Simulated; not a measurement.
System: wurtzite LiBr, space group P6_3mc (No. 186), 4 atoms in the cell, relaxed with r2SCAN; a = 4.158 Å, c = 6.687 Å (hexagonal axes). Starting point: PBE, built-in PAW set, no spin polarisation, no spin-orbit coupling, 6×6×2 k mesh, 420 eV cutoff, fixed occupations. Many-body step: G0W0 with empty bands 162, screening cutoff 80 eV and frequency treatment contour deformation.

In PBE the smallest gap over these k points is 4.97 eV, with direct gaps of 4.97 eV at Γ, 6.52 eV at A and 6.98 eV at L.

### What does G0W0 give?

Over the k points that were corrected, the smallest gap goes from 4.97 eV in PBE (direct at Γ) to 7.22 eV in G0W0 (direct at Γ), a change of +2.25 eV (+45 %). Counted from the valence top, the lowest empty level moves by +2.25 eV at Γ, +2.37 eV at A and +2.30 eV at L; over the 12 points that were corrected the shifts run from +2.22 to +2.46 eV: a spread of 0.24 eV on a mean of 2.34 eV, so one scissor shift describes this level only roughly. The top filled level also moves against the valence top, by −0.15 eV at K. The quasiparticle weight (renormalisation factor) lies between 0.80 and 0.85 for the top filled and first empty levels.

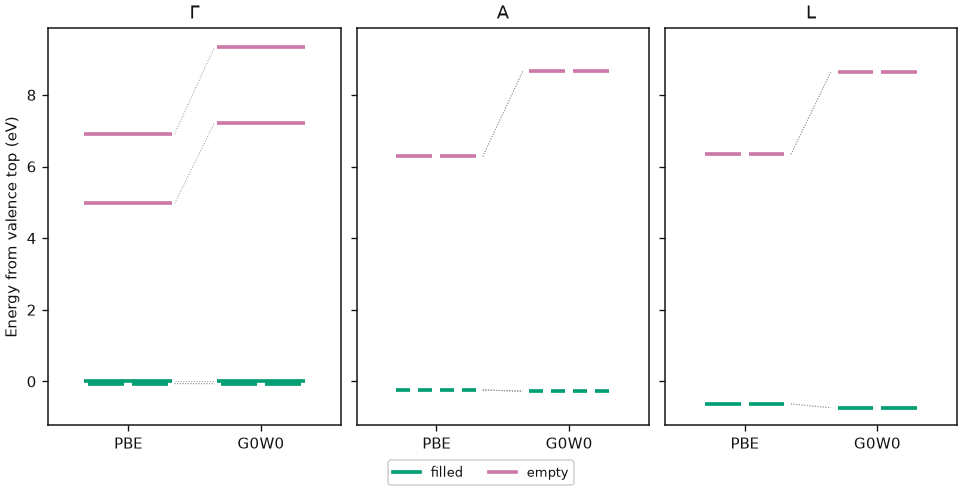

Levels at Γ, A and L in PBE and in G0W0, each set counted from its own valence top. Degenerate partners of corrected states are drawn at the same energy.

| k point | PBE direct gap (eV) | G0W0 direct gap (eV) |
| --- | --- | --- |
| Γ | 4.97 | 7.22 |
| A | 6.52 | 8.93 |
| L | 6.98 | 9.38 |

The k mesh is coarse (spacing up to 0.47 Å⁻¹), so the values aren't converged. Spin-orbit coupling is left out, which matters for Br. The usual form of LiBr is rocksalt. Bands, cutoffs and mesh are finite, so these values aren't at the basis limit.

The run behind this (4 atoms in its input) took 49 s of wall time on 2 threads of Intel Xeon Platinum 8488C (Sapphire Rapids), with a peak memory of 0.56 GiB. Command: `dft run input.yaml --threads 2 --pin off --max-ram 3686MiB --backend cpu --events-out ev --progress --plain --runs-dir out`. The host was shared, and the program was a development build.
